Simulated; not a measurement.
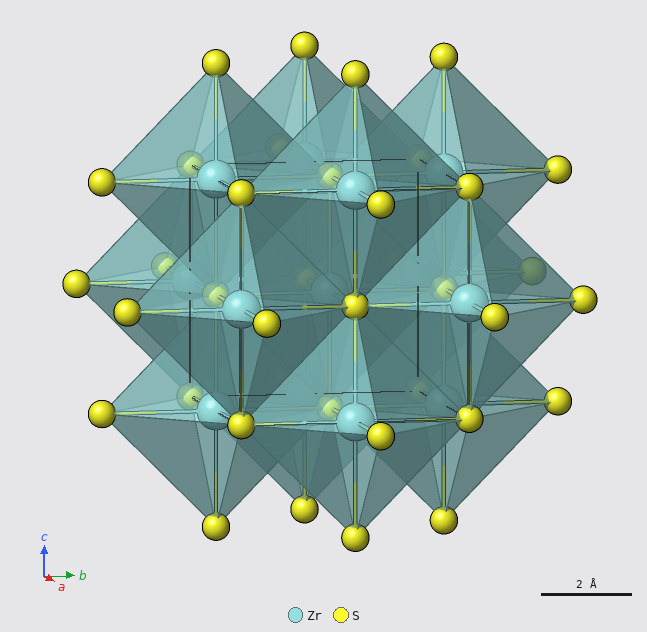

The crystal in a polyhedral representation, seen slightly off an axis. The edges of the conventional unit cell are marked. Some atoms of the next cells are drawn as well.

ZrS, rock salt (NaCl type), space group Fm-3m (No. 225), a = 5.227 Å, b = 5.227 Å, c = 5.227 Å, α = 90.00°, β = 90.00°, γ = 90.00°. The initial geometry was a structure type known for this compound. Earlier steps of the study, as a rule a relaxation of our own, may have changed the cell and positions, so they can lie some per cent off the listed ones. The program was used for an electronic-structure calculation on it.

This one geometry was computed with an electronic-structure code (DFT, plane waves, PAW) at five levels of theory: LDA, PBE with spin-orbit coupling, PBEsol, PBE and r2SCAN.

Q: Which level gives the highest pressure at this volume, and what does that say about its equilibrium volume?

A: Highest: PBE with spin-orbit coupling (0.0 GPa), PBE (0.0 GPa) and r2SCAN (-0.3 GPa), which points to the largest equilibrium volume. Lowest, with the smallest volume: LDA (-7.6 GPa). Levels within 0.5 GPa of each other can't be told apart.

Q: How does the band gap change with the level of theory?

A: All levels give a metal.

Q: Collect the results in a table.

A:
| level | cutoff (eV) | k-mesh of the run's cell | gap (eV) | pressure (GPa) |
| --- | --- | --- | --- | --- |
| LDA | 420 | 12×12×12 | metal | -7.6 |
| PBE with spin-orbit coupling | 420 | 12×12×12 | metal | 0.0 |
| PBEsol | 420 | 12×12×12 | metal | -4.9 |
| PBE | 420 | 12×12×12 | metal | 0.0 |
| r2SCAN | 500 | 12×12×12 | metal | -0.3 |

Gaps are taken on the k-mesh, the band path or extra points of each run.

Wall time of the runs with 2 atoms in the input: PBE single point, 0.95 s; LDA single point, 1.1 s; PBEsol single point, 1.2 s; r2SCAN single point, 2.4 s; PBE single point with spin-orbit coupling, 6 s. They ran on 4 threads of Arm Neoverse V1. Launch command: `dft run input.yaml --threads 4 --pin off --max-ram 7168MiB --backend cpu --events-out ev --progress --plain --runs-dir out`. Each time covers all that its run computed. The hosts were shared, so the times are rough. The program was a development build.
